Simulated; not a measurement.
HC₁₆: several calculations on one system

**1. Relaxation**

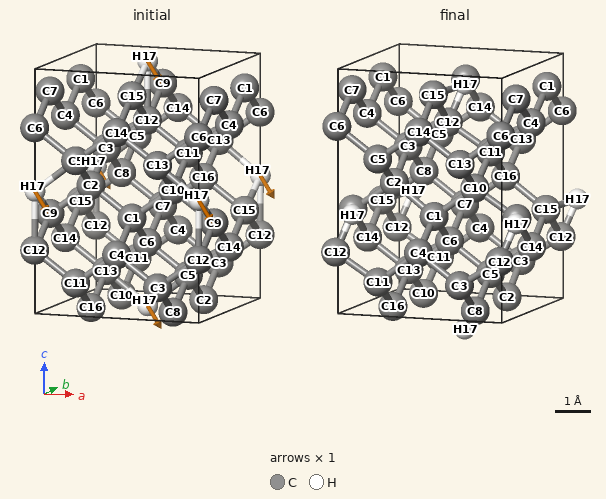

The structure of a defect cell of composition HC16 (cell charge +1) before (left) and after (right) a relaxation, at one scale. The orange arrows give the displacements, at their true length.

Style: ball-and-stick. Shown: the conventional cell (2 times the calculation's cell) (origin shifted), slightly off an axis. Lengths and directions refer to the drawn axes.

It is an interstitial H in diamond C. The run was meant to prepare an end point of a later path (interstitial hop) calculation, from a guessed geometry; whether the relaxed structure still is that end point isn't judged here.

Level of theory: DFT PBE, scalar-relativistic, plane waves, PAW. Settings: plane-wave cutoff 420 eV; k-point mesh 3 × 3 × 3; occupations fermi dirac; smearing width 0.05 eV; no spin polarisation; atoms relaxed in a fixed cell; force threshold 0.03 eV/Å; at most 60 steps.

### Describe what moved and what it gained.

H17 moves most: 0.81 Å along [2 1 −3]. Largest moves by element: H 0.81 Å, C 0.15 Å. The cell stays as it was. Near-neighbour distances that change, for instance: C13–H17 1.589 → 2.354 Å, C12–H17 1.717 → 1.183 Å, C5–H17 1.584 → 1.937 Å, C9–H17 1.492 → 1.184 Å. Among the angles between lasting bonds that change: C9–C14–C15 109.5° → 102.5°, C12–C9–C14 109.5° → 103.7°, C10–C9–C14 109.5° → 115.2°. Over 8 geometry steps the energy falls by 0.923 eV per cell of the calculation. Largest force component: 1.4 eV/Å at the start, 0.012 eV/Å at the end.

Limits of the set-up: the periodic images lie only 5.0 Å apart, so the values are limited by the cell's size; the cell is charged, on a uniform background, and energies carry no finite-size correction.

**2. Relaxation**

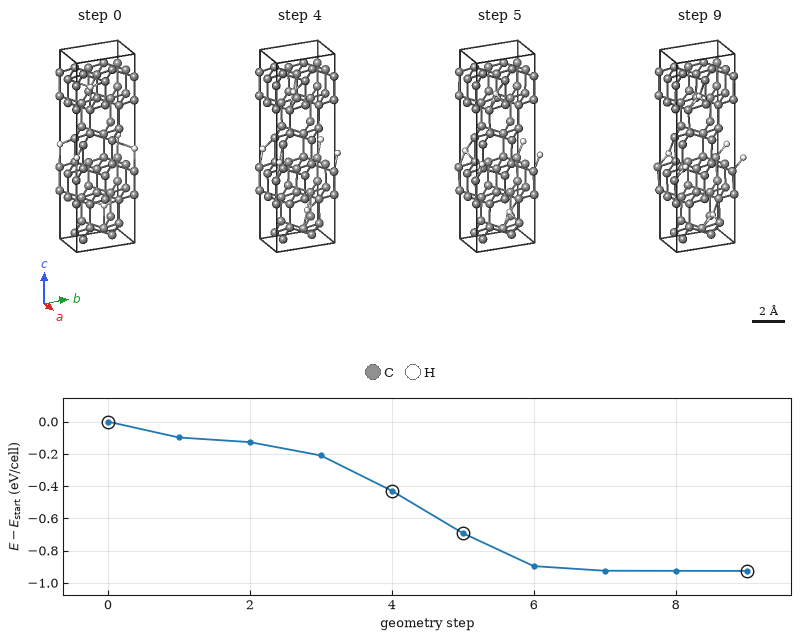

Frames of a relaxation of a defect cell of composition HC16 (cell charge +1), marked on the history of the run. A ball-and-stick model of the conventional cell (3 times the calculation's cell) (origin shifted), seen slightly off an axis. Lengths and directions refer to the drawn axes.

It is an interstitial H in diamond C. The run was meant to prepare an end point of a later path (interstitial hop) calculation, from a guessed geometry; whether the relaxed structure still is that end point isn't judged here.

Computed with DFT PBE, scalar-relativistic, plane waves, PAW.

The input:
```yaml
crystal:
  lattice:
    - [0.0, 3.57, 3.57]
    - [3.57, 0.0, 3.57]
    - [3.57, 3.57, 0.0]
  atoms:
    - { symbol: C, position: [0.0, 0.0, 0.0] }
    - { symbol: C, position: [0.125, 0.125, 0.125] }
    - { symbol: C, position: [0.0, 0.0, 0.5] }
    - { symbol: C, position: [0.125, 0.125, 0.625] }
    - { symbol: C, position: [0.0, 0.5, 0.0] }
    - { symbol: C, position: [0.125, 0.625, 0.125] }
    - { symbol: C, position: [0.0, 0.5, 0.5] }
    - { symbol: C, position: [0.125, 0.625, 0.625] }
    - { symbol: C, position: [0.5, 0.0, 0.0] }
    - { symbol: C, position: [0.625, 0.125, 0.125] }
    - { symbol: C, position: [0.5, 0.0, 0.5] }
    - { symbol: C, position: [0.625, 0.125, 0.625] }
    - { symbol: C, position: [0.5, 0.5, 0.0] }
    - { symbol: C, position: [0.625, 0.625, 0.125] }
    - { symbol: C, position: [0.5, 0.5, 0.5] }
    - { symbol: C, position: [0.625, 0.625, 0.625] }
    - { symbol: H, position: [0.24903929, 0.26370654, 0.74673082] }
total_charge: 1
basis:
  ecutwfc: 420.0
kpoints:
  mp_grid: { grid: [3, 3, 3] }
hamiltonian:
  xc: pbe
scf:
  occupations: { method: fermi_dirac, width: 0.05 }
  lower_state_search: "off"
relax:
  f_tol: 0.03
  max_steps: 60
  adjacent_minimum: "off"
```

Run as
```bash
dft run input.yaml --threads 1 --pin off --max-ram 3072MiB --backend cpu --events-out ev --progress --plain --runs-dir out
```

Q: Describe the path.

A: H17 moves most: 0.82 Å roughly along [2 2 −1]. Largest moves by element: H 0.82 Å, C 0.15 Å. The cell doesn't change. Some distances before and after: C4–H17 1.586 → 2.355 Å, C15–H17 1.740 → 1.183 Å, C2–H17 1.560 → 1.937 Å, C8–H17 1.490 → 1.183 Å. Among the angles between lasting bonds that change: C8–C3–C12 109.5° → 102.4°, C3–C8–C15 109.5° → 103.7°, C3–C8–C7 109.5° → 115.2°. After 9 geometry steps the energy has fallen by 0.926 eV per cell of the calculation. Largest force component: 1.3 eV/Å at the start, 0.011 eV/Å at the end. From step 0 to 4: H17 moves most (0.36 Å), energy −0.429 eV per cell of the calculation. From step 4 to 5: H17 moves most (0.20 Å), energy −0.262 eV per cell of the calculation. From step 5 to 9: H17 moves most (0.28 Å), energy −0.235 eV per cell of the calculation.

```
step  E − E(0), meV/atom  largest force component, eV/Å
   0                0.00                         1.3149
   1               -5.78                         0.4002
   2               -7.47                         0.4253
   3              -12.33                         0.7882
   4              -25.21                         1.0039
   5              -40.64                         1.0473
   6              -52.69                         0.3919
   7              -54.39                         0.0779
   8              -54.42                         0.0883
   9              -54.46                         0.0111
```

Limits of the set-up: the periodic images lie only 5.0 Å apart, so the values are limited by the cell's size; the cell is charged, on a uniform background, and energies carry no finite-size correction.

**3. Path**

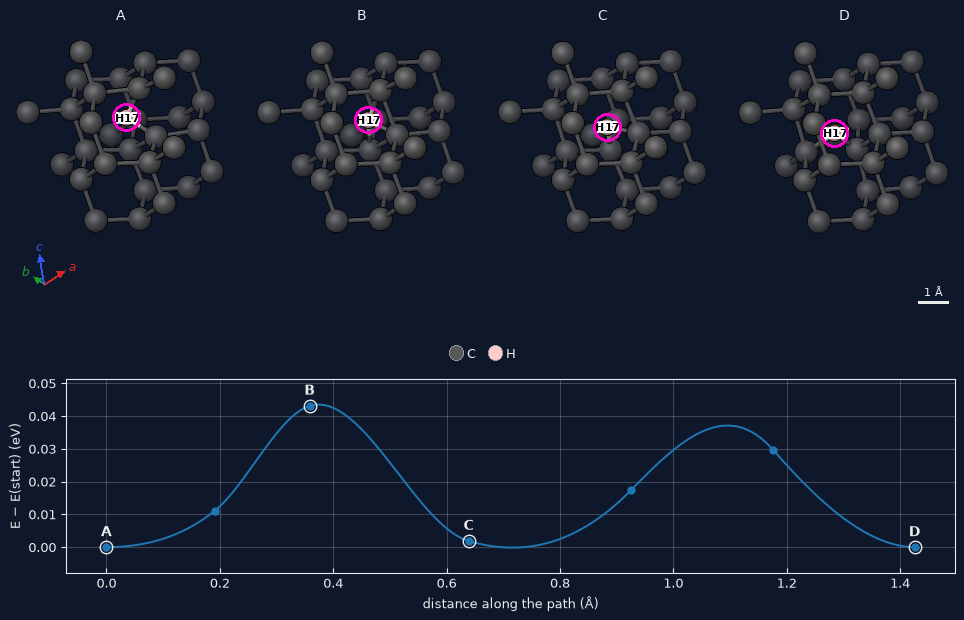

NEB run on C with an interstitial H (17 atoms in the cell, charge +1). Images are numbered from 0 (start) to 6 (end). Frames A to D are images 0, 2, 3, 6. The picture is a ball-and-stick view of the atoms within 3.4 Å of the middle of the path, seen slightly off an axis. The moving atom is ringed, with any periodic copies. Bonds to atoms that aren't drawn are left out.

The calculation used DFT PBE, scalar-relativistic, plane waves, PAW.

The input:
```yaml
crystal:
  lattice:
    - [0.0, 3.57, 3.57]
    - [3.57, 0.0, 3.57]
    - [3.57, 3.57, 0.0]
  atoms:
    - { symbol: C, position: [-0.00136895, 0.00650758, 0.00614285] }
    - { symbol: C, position: [0.11308579, 0.13207526, 0.14048619] }
    - { symbol: C, position: [-0.00122059, 0.00732343, 0.51010783] }
    - { symbol: C, position: [0.12292058, 0.13524209, 0.63146729] }
    - { symbol: C, position: [-0.00260313, 0.5100659, 0.00419975] }
    - { symbol: C, position: [0.1230025, 0.63336168, 0.12884347] }
    - { symbol: C, position: [-0.0013351, 0.50907898, 0.5028077] }
    - { symbol: C, position: [0.12194239, 0.63468404, 0.62747541] }
    - { symbol: C, position: [0.49218066, -0.00341111, 0.03355207] }
    - { symbol: C, position: [0.6246797, 0.13346166, 0.13005239] }
    - { symbol: C, position: [0.49851098, 0.00738551, 0.50168681] }
    - { symbol: C, position: [0.63548277, 0.13981113, 0.59808784] }
    - { symbol: C, position: [0.49685091, 0.50907354, 0.00024109] }
    - { symbol: C, position: [0.62476927, 0.63325579, 0.12154284] }
    - { symbol: C, position: [0.4999366, 0.51905848, 0.49112443] }
    - { symbol: C, position: [0.62551812, 0.6334363, 0.62556194] }
    - { symbol: H, position: [0.41155319, 0.22142163, 0.8157178] }
total_charge: 1
basis:
  ecutwfc: 420.0
kpoints:
  mp_grid: { grid: [3, 3, 3] }
hamiltonian:
  xc: pbe
scf:
  occupations: { method: fermi_dirac, width: 0.05 }
  lower_state_search: "off"
neb:
  images: 5
  f_tol: 0.05
  initial_path: linear
  max_iterations: 58
  optimiser: fire
  spring: 2.0
  final_atoms:
    - { symbol: C, position: [-0.00425365, -0.00833968, 0.00231192] }
    - { symbol: C, position: [0.12043482, 0.11488127, 0.12795088] }
    - { symbol: C, position: [0.00316463, -0.0082725, 0.50056365] }
    - { symbol: C, position: [0.12443042, 0.11595337, 0.62847006] }
    - { symbol: C, position: [-0.01590311, 0.49290692, 0.0123098] }
    - { symbol: C, position: [0.11847442, 0.61851554, 0.12665802] }
    - { symbol: C, position: [-0.00541644, 0.49156376, 0.50061291] }
    - { symbol: C, position: [0.09109133, 0.62839603, 0.63315333] }
    - { symbol: C, position: [0.49712671, -0.00967575, 0.00341157] }
    - { symbol: C, position: [0.62178714, 0.11598662, 0.12662547] }
    - { symbol: C, position: [0.49904163, -0.00837102, 0.49976625] }
    - { symbol: C, position: [0.63346369, 0.10596692, 0.62538822] }
    - { symbol: C, position: [0.49311651, 0.48981718, 0.0023268] }
    - { symbol: C, position: [0.61437672, 0.61772404, 0.12654244] }
    - { symbol: C, position: [0.52641782, 0.48517715, 0.48990744] }
    - { symbol: C, position: [0.62288853, 0.61766805, 0.62675989] }
    - { symbol: H, position: [0.30879814, 0.40380864, 0.71397217] }
  order_check: true
```

Run as
```bash
dft run input.yaml --threads 1 --pin off --max-ram 3072MiB --backend cpu --events-out ev --progress --plain --runs-dir out
```

### What happens along the path, and what is the barrier?

The path has more than one stage, and so few images may leave a stage unresolved. The H atom travels furthest, 0.83 Å from end to end, roughly along [−1 2 −1], on a path that bends up to 0.27 Å away from the straight line. At the highest image its nearest neighbour (C) is 1.16 Å away, against 1.18 Å at the start, and the surrounding atoms stand up to 0.10 Å off the mean of their end positions. Breaking: 2 C–H (1.18 → 1.62–1.94 Å). Forming: 2 C–H (1.62–1.94 → 1.18 Å). The two ends have the same energy, and the highest point, image 2, lies 0.043 eV above the start. The profile has 2 maxima (images 2, 5) with a dip at image 3 (0.002 eV), so the process runs in steps. The band converged in 39 iterations. The climbing image converged on the top of the path. A check of its curvatures didn't confirm a first-order saddle.

Limits of the set-up: the periodic images lie only 5.0 Å apart, so the values are limited by the cell's size; the cell is charged, on a uniform background, and energies carry no finite-size correction.

Wall times with 17 atoms in the input: PBE relaxation (2 runs), 18 to 20 s each; PBE path search, 7.4 min. They ran on one thread of Intel Xeon 6975P-C (Granite Rapids). Each time covers all that its run computed. The hosts were shared, so the times are rough. The program was a development build.
